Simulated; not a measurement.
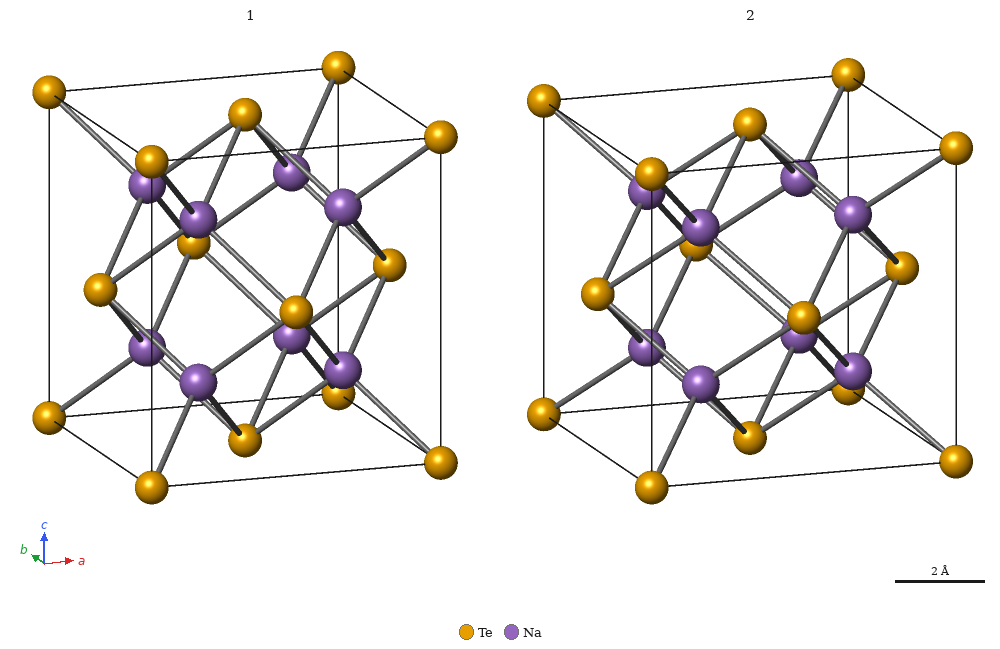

Two geometries of a crystal of Na2Te (built on the antifluorite type) at its r2SCAN-relaxed geometry: one is the relaxed structure, the other was perturbed away from it. Style: ball-and-stick. Shown: the conventional cell (4 times the calculation's cell), slightly off an axis. Lengths and directions refer to the drawn axes.

All numbers below come from DFT, r2SCAN, plane waves, PAW. Set-up: plane-wave cutoff 500 eV; k-point mesh 6 × 6 × 6; occupations fixed; no spin polarisation.

Q: Which one is perturbed?

A: Structure 1 is the perturbed one. The cell is strained by +3.9 % along c and −5.0 % across it (volume −6.2 %). The atoms and the free axis were relaxed with r2SCAN under that strain, and this is a single point on that geometry. The energy rises by 21.0 meV per atom. Pressure: 0.0 GPa before, 1.5 GPa after. The principal stresses (compression positive) are 0.0 GPa along c and 2.2 GPa across it. All forces vanish by symmetry. Some distances before and after: Na–Te 3.152 → 3.090 Å. The space group (tolerance 0.01 Å) goes from Fm-3m (No. 225) to I4/mmm (No. 139).

Of two timed runs behind this (r2SCAN single point; inputs of 3 atoms), the shorter took 6.3 s of wall time and the longer 10 s, on 2 threads of Arm Neoverse N1. Launch command: `dft run input.yaml --threads 2 --pin off --max-ram 2211MiB --backend cpu --events-out ev --progress --plain --runs-dir out`. The hosts were shared with other jobs. The program was a development build.
